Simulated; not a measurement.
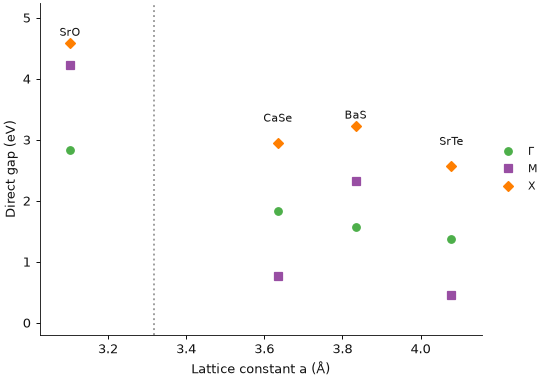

Direct gap at each named k point, for five CsCl-type crystals against the lattice constant, each in a cell relaxed with r2SCAN. All by the program with PBE, with spin-orbit coupling, no moments; potentials: built-in PAW set.

```csv
compound,a (Å),k mesh,Γ (eV),M (eV),X (eV)
SrO,3.103,8×8×8,2.83,4.23,4.58
CaSe,3.635,8×8×8,1.83,0.77,2.95
BaS,3.834,6×6×6,1.58,2.33,3.22
SrTe,4.079,6×6×6,1.37,0.46,2.57
```

Q: BaO (a = 3.319 Å, dotted line) is left out. Estimate its value at Γ.

A: A straight line through the other values at Γ gives 2.43 eV. The run gives 1.80 eV at Γ, 3.69 eV at M and 3.63 eV at X, so the line misses by 0.63 eV: a straight line in the lattice constant doesn't capture this level.

Q: Does the value at Γ follow the lattice constant?

A: Loosely: it tends to fall by about 1.3 eV per Å (correlation −0.87). More than one element changes from compound to compound, so size isn't the only cause. The lowest value is 1.37 eV (SrTe) and the highest 2.83 eV (SrO).

LDA, GGA and most meta-GGA functionals understate gaps. The usual form of SrO is rocksalt. The usual form of BaO is rocksalt. The usual form of CaSe is rocksalt. The usual form of BaS is rocksalt. The usual form of SrTe is rocksalt.

Run times: 5 timed runs behind this (inputs of 2 atoms) needed 3 to 14 s of wall time each (median 6.5 s), on 2 threads of various Arm Neoverse processors (where recorded). Launch command: `dft run input.yaml --threads 2 --pin off --max-ram 2211MiB --backend cpu --events-out ev --progress --plain --runs-dir out`. Some hosts were shared with other jobs. The program was a development build.
